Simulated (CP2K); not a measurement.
# Si: geometry relaxation (part 3 of 4)

The same run, continued: Si (4 atoms in the cell); DFTB (no charge self-consistency), tables shipped with the program (CP2K 2026.2); 5×5×5 k-mesh. The structure was built on a prototype by a generator. The geometry comes from this level: r2SCAN.

Geometry of the input (Å; fractional positions):
```
3.8321  0.0000  0.0000
-1.9161  3.3187  0.0000
0.0000  0.0000  6.3412
Si 0.3333  0.6667  0.0006
Si 0.6667  0.3333  0.5006
Si 0.3333  0.6667  0.3744
Si 0.6667  0.3333  0.8744
```

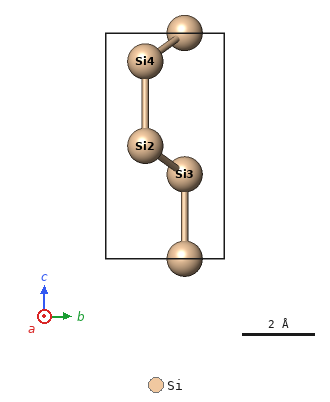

The starting structure (ball-and-stick view of the cell of the calculation, along the a axis; atoms are numbered from 1 in the order of the input).

Log, continued:
```
 STRESS| Eigenvectors and eigenvalues of the analytical stress tensor [bar]
 STRESS|                        1                   2                   3
 STRESS| Eigenvalues  -5.19938504438E+03   2.97240750095E+03   4.46538686140E+03
 STRESS|      x           0.865574713478     -0.000000000529      0.500779807289
 STRESS|      y          -0.500779807289     -0.000000001317      0.865574713478
 STRESS|      z          -0.000000000201      1.000000000000      0.000000001405

 SPGR STRESS| Symmetrized stress tensor [GPa]
 SPGR STRESS|                        x                   y                   z
 SPGR STRESS|      x       -3.47414159708E-02   1.26358527717E-04   7.67346374950E-19
 SPGR STRESS|      y        1.26358527717E-04  -3.45960769123E-02  -6.72005078833E-20
 SPGR STRESS|      z        7.67346374950E-19  -6.72005078833E-20   2.97240750095E-01
 SPGR STRESS| 1/3 Trace                                             7.59677524039E-02
 SPGR STRESS| Determinant                                           3.57253875264E-04

 SPGR STRESS| Eigenvectors and eigenvalues of the symmetrized stress tensor [GPa]
 SPGR STRESS|                        1                   2                   3
 SPGR STRESS| Eigenvalues  -3.48145111081E-02  -3.45229817750E-02   2.97240750095E-01
 SPGR STRESS|      x           0.865603860064      0.500729425382      0.000000000000
 SPGR STRESS|      y          -0.500729425382      0.865603860064     -0.000000000000
 SPGR STRESS|      z          -0.000000000000     -0.000000000000      1.000000000000

 OPT| **************************************************************************
 OPT| Step number                                                              8
 OPT| Optimization method                                                   BFGS
 OPT| Total energy [hartree]                                       -5.0622556729
 OPT| Internal pressure [bar]                                     759.6775240393
 OPT| Effective energy change [hartree]                            -0.0000332092
 OPT| Predicted energy change [hartree]                            -0.0000232351
 OPT| Scaling factor                                                0.0000000000
 OPT| Step size                                                     0.0266886411
 OPT| Trust radius                                                  0.4724315332
 OPT| Decrease in energy                                                     YES
 OPT| Used time [s]                                                        0.160
 OPT|
 OPT| Maximum step size                                             0.0266886411
 OPT| Convergence limit for maximum step size                       0.0030000000
 OPT| Maximum step size is converged                                          NO
 OPT|
 OPT| RMS step size                                                 0.0068746734
 OPT| Convergence limit for RMS step size                           0.0015000000
 OPT| RMS step size is converged                                              NO
 OPT|
 OPT| Maximum gradient                                              0.0013834122
 OPT| Convergence limit for maximum gradient                        0.0003000000
 OPT| Maximum gradient is converged                                           NO
 OPT|
 OPT| RMS gradient                                                  0.0006615350
 OPT| Convergence limit for RMS gradient                            0.0003000000
 OPT| RMS gradient is converged                                               NO
 OPT|
 OPT| Pressure deviation [bar]                                    759.6775240393
 OPT| Pressure tolerance [bar]                                    300.0000000000
 OPT| Pressure is converged                                                   NO
 OPT| **************************************************************************
 OPT| Estimated peak process memory after this step [MiB]                    209

 --------------------------
 OPTIMIZATION STEP:      9
 --------------------------

 CELL| Volume [angstrom^3]:                                            78.413760
 CELL| Vector a [angstrom]:       3.809     0.000     0.000   |a| =     3.809423
 CELL| Vector b [angstrom]:      -1.916     3.293     0.000   |b| =     3.809498
 CELL| Vector c [angstrom]:       0.000    -0.000     6.252   |c| =     6.251828
 CELL| Angle (b,c), alpha [degree]:                                    90.000000
 CELL| Angle (a,c), beta  [degree]:                                    90.000000
 CELL| Angle (a,b), gamma [degree]:                                   120.198539
 CELL| Numerically orthorhombic:                                              NO
 CELL| Periodicity                                                           XYZ

 Extrapolation method: ASPC

 Number of electrons:                                                         16
 Number of occupied orbitals:                                                  8
 Number of molecular orbitals:                                                18

 Number of orbital functions:                                                 36
 Number of independent orbital functions:                                     36

 Diagonalization                       Time:      0.07             -5.0622675661
  Core Hamiltonian energy:                                     -5.18601934770386
  Repulsive potential energy:                                   0.12375178163371
  Dispersion energy:                                            0.00000000000000
  Electronic entropic energy:                                  -0.00000000000000
  Fermi energy:                                                -0.09280217148845

  Total energy:                                                -5.06226756607015

 ENERGY| Total FORCE_EVAL ( QS ) energy [hartree]             -5.062267566070152

 FORCES| Atomic forces [hartree/bohr]
 FORCES|   Atom     x               y               z               |f|
 FORCES|      1  9.08042273E-04 -5.14983967E-04 -3.09754698E-04   1.08889725E-03
 FORCES|      2 -9.08042269E-04  5.14983964E-04 -3.09754697E-04   1.08889725E-03
 FORCES|      3  9.08042268E-04 -5.14983964E-04  3.09754697E-04   1.08889725E-03
 FORCES|      4 -9.08042273E-04  5.14983967E-04  3.09754698E-04   1.08889725E-03
 FORCES| Sum     4.33680869E-19 -2.47198095E-17  2.60208521E-18
 FORCES| Total atomic force                                       2.48601671E-17

 STRESS| Analytical stress tensor [bar]
 STRESS|                        x                   y                   z
 STRESS|      x       -2.19712925554E+03   4.01573645378E+03   7.45506900533E-07
 STRESS|      y        4.01573645378E+03   2.41479177366E+03  -2.61125041962E-06
 STRESS|      z        7.45506900533E-07  -2.61125041962E-06   1.72120466417E+03
 STRESS| 1/3 Trace                                             6.46289060761E+02
 STRESS| Determinant                                          -3.68884261993E+10

 STRESS| Eigenvectors and eigenvalues of the analytical stress tensor [bar]
 STRESS|                        1                   2                   3
 STRESS| Eigenvalues  -4.52189148811E+03   1.72120466417E+03   4.73955400622E+03
 STRESS|      x           0.865439164181      0.000000000584      0.501014024856
 STRESS|      y          -0.501014024856      0.000000000384      0.865439164181
 STRESS|      z          -0.000000000313      1.000000000000     -0.000000000625

 SPGR STRESS| Symmetrized stress tensor [GPa]
 SPGR STRESS|                        x                   y                   z
 SPGR STRESS|      x        1.27634729978E-02  -4.42407509312E-05   4.81846812295E-19
 SPGR STRESS|      y       -4.42407509312E-05   1.27126502468E-02  -2.12827543483E-20
 SPGR STRESS|      z        4.81846812295E-19  -2.12827543483E-20   1.72120466417E-01
 SPGR STRESS| 1/3 Trace                                             6.58655298872E-02
 SPGR STRESS| Determinant                                           2.79275114288E-05

 SPGR STRESS| Eigenvectors and eigenvalues of the symmetrized stress tensor [GPa]
 SPGR STRESS|                        1                   2                   3
 SPGR STRESS| Eigenvalues   1.26870421941E-02   1.27890810504E-02   1.72120466417E-01
 SPGR STRESS|      x           0.500962809399      0.865468811454      0.000000000000
 SPGR STRESS|      y           0.865468811454     -0.500962809399     -0.000000000000
 SPGR STRESS|      z          -0.000000000000     -0.000000000000      1.000000000000

 OPT| **************************************************************************
 OPT| Step number                                                              9
 OPT| Optimization method                                                   BFGS
 OPT| Total energy [hartree]                                       -5.0622675661
 OPT| Internal pressure [bar]                                     658.6552988716
 OPT| Effective energy change [hartree]                            -0.0000118931
 OPT| Predicted energy change [hartree]                            -0.0000089651
 OPT| Scaling factor                                                0.0000000000
 OPT| Step size                                                     0.0066492389
 OPT| Trust radius                                                  0.4724315332
 OPT| Decrease in energy                                                     YES
 OPT| Used time [s]                                                        0.159
 OPT|
 OPT| Maximum step size                                             0.0066492389
 OPT| Convergence limit for maximum step size                       0.0030000000
 OPT| Maximum step size is converged                                          NO
 OPT|
 OPT| RMS step size                                                 0.0025244493
 OPT| Convergence limit for RMS step size                           0.0015000000
 OPT| RMS step size is converged                                              NO
 OPT|
 OPT| Maximum gradient                                              0.0003141836
 OPT| Convergence limit for maximum gradient                        0.0003000000
 OPT| Maximum gradient is converged                                           NO
 OPT|
 OPT| RMS gradient                                                  0.0001608779
 OPT| Convergence limit for RMS gradient                            0.0003000000
 OPT| RMS gradient is converged                                              YES
 OPT|
 OPT| Pressure deviation [bar]                                    658.6552988716
 OPT| Pressure tolerance [bar]                                    300.0000000000
 OPT| Pressure is converged                                                   NO
 OPT| **************************************************************************
 OPT| Estimated peak process memory after this step [MiB]                    209

 --------------------------
 OPTIMIZATION STEP:     10
 --------------------------

 CELL| Volume [angstrom^3]:                                            78.443207
 CELL| Vector a [angstrom]:       3.810     0.000     0.000   |a| =     3.809616
 CELL| Vector b [angstrom]:      -1.916     3.293     0.000   |b| =     3.809689
 CELL| Vector c [angstrom]:       0.000    -0.000     6.253   |c| =     6.253436
 CELL| Angle (b,c), alpha [degree]:                                    90.000000
 CELL| Angle (a,c), beta  [degree]:                                    90.000000
 CELL| Angle (a,b), gamma [degree]:                                   120.196820
 CELL| Numerically orthorhombic:                                              NO
 CELL| Periodicity                                                           XYZ

 Extrapolation method: ASPC

 Number of electrons:                                                         16
 Number of occupied orbitals:                                                  8
 Number of molecular orbitals:                                                18

 Number of orbital functions:                                                 36
 Number of independent orbital functions:                                     36

 Diagonalization                       Time:      0.07             -5.0622687668
  Core Hamiltonian energy:                                     -5.18589955035290
  Repulsive potential energy:                                   0.12363078354415
  Dispersion energy:                                            0.00000000000000
  Electronic entropic energy:                                  -0.00000000000000
  Fermi energy:                                                -0.09277700284202

  Total energy:                                                -5.06226876680875

 ENERGY| Total FORCE_EVAL ( QS ) energy [hartree]             -5.062268766808751

 FORCES| Atomic forces [hartree/bohr]
 FORCES|   Atom     x               y               z               |f|
 FORCES|      1  9.00842440E-04 -5.11016237E-04 -1.64149919E-05   1.03582052E-03
 FORCES|      2 -9.00842439E-04  5.11016236E-04 -1.64149916E-05   1.03582052E-03
 FORCES|      3  9.00842439E-04 -5.11016236E-04  1.64149920E-05   1.03582052E-03
 FORCES|      4 -9.00842441E-04  5.11016237E-04  1.64149916E-05   1.03582052E-03
 FORCES| Sum     0.00000000E+00 -1.39862080E-17 -2.55871713E-17
 FORCES| Total atomic force                                       2.91602014E-17

 STRESS| Analytical stress tensor [bar]
 STRESS|                        x                   y                   z
 STRESS|      x       -2.22502282597E+03   3.98077998928E+03   5.04180188860E-07
 STRESS|      y        3.98077998928E+03   2.34726600211E+03  -5.27873159340E-06
 STRESS|      z        5.04180188860E-07  -5.27873159340E-06   3.37904864091E+02
 STRESS| 1/3 Trace                                             1.53382680079E+02
 STRESS| Determinant                                          -7.11942900781E+09

 STRESS| Eigenvectors and eigenvalues of the analytical stress tensor [bar]
 STRESS|                        1                   2                   3
 STRESS| Eigenvalues  -4.52941929562E+03   3.37904864091E+02   4.65166247177E+03
 STRESS|      x           0.865451325296      0.000000001049      0.500993017459
 STRESS|      y          -0.500993017459      0.000000000549      0.865451325296
 STRESS|      z          -0.000000000633      1.000000000000     -0.000000001000

 SPGR STRESS| Symmetrized stress tensor [GPa]
 SPGR STRESS|                        x                   y                   z
 SPGR STRESS|      x        7.95068279356E-03  -2.73195997580E-05   9.28148065960E-20
 SPGR STRESS|      y       -2.73195997580E-05   7.91929532875E-03  -3.72521290373E-21
 SPGR STRESS|      z        9.28148065960E-20  -3.72521290373E-21   3.37904864091E-02
 SPGR STRESS| 1/3 Trace                                             1.65534881771E-02
 SPGR STRESS| Determinant                                           2.12755238086E-06

 SPGR STRESS| Eigenvectors and eigenvalues of the symmetrized stress tensor [GPa]
 SPGR STRESS|                        1                   2                   3
 SPGR STRESS| Eigenvalues   7.90348265280E-03   7.96649546952E-03   3.37904864091E-02
 SPGR STRESS|      x           0.500942915306      0.865480326527      0.000000000000
 SPGR STRESS|      y           0.865480326527     -0.500942915306     -0.000000000000
 SPGR STRESS|      z          -0.000000000000     -0.000000000000      1.000000000000

 OPT| **************************************************************************
 OPT| Step number                                                             10
 OPT| Optimization method                                                   BFGS
 OPT| Total energy [hartree]                                       -5.0622687668
 OPT| Internal pressure [bar]                                     165.5348817715
 OPT| Effective energy change [hartree]                            -0.0000012007
 OPT| Predicted energy change [hartree]                            -0.0000008222
 OPT| Scaling factor                                                0.0000000000
 OPT| Step size                                                     0.0030379456
 OPT| Trust radius                                                  0.4724315332
 OPT| Decrease in energy                                                     YES
 OPT| Used time [s]                                                        0.160
 OPT|
 OPT| Maximum step size                                             0.0030379456
 OPT| Convergence limit for maximum step size                       0.0030000000
 OPT| Maximum step size is converged                                          NO
 OPT|
 OPT| RMS step size                                                 0.0007904787
 OPT| Convergence limit for RMS step size                           0.0015000000
 OPT| RMS step size is converged                                             YES
 OPT|
 OPT| Maximum gradient                                              0.0000514483
 OPT| Convergence limit for maximum gradient                        0.0003000000
 OPT| Maximum gradient is converged                                          YES
 OPT|
 OPT| RMS gradient                                                  0.0000161122
 OPT| Convergence limit for RMS gradient                            0.0003000000
 OPT| RMS gradient is converged                                              YES
 OPT|
 OPT| Pressure deviation [bar]                                    165.5348817715
 OPT| Pressure tolerance [bar]                                    300.0000000000
 OPT| Pressure is converged                                                  YES
 OPT| **************************************************************************
 OPT| Estimated peak process memory after this step [MiB]                    209

 --------------------------
 OPTIMIZATION STEP:     11
 --------------------------
```

Run time: a run of the CP2K calculation behind this (4 atoms in its input) took 2.9 s on 2 threads of Intel Xeon 6975P-C (Granite Rapids). Launch command: `cp2k.psmp -i run.inp`. The host was shared, so the time is rough.
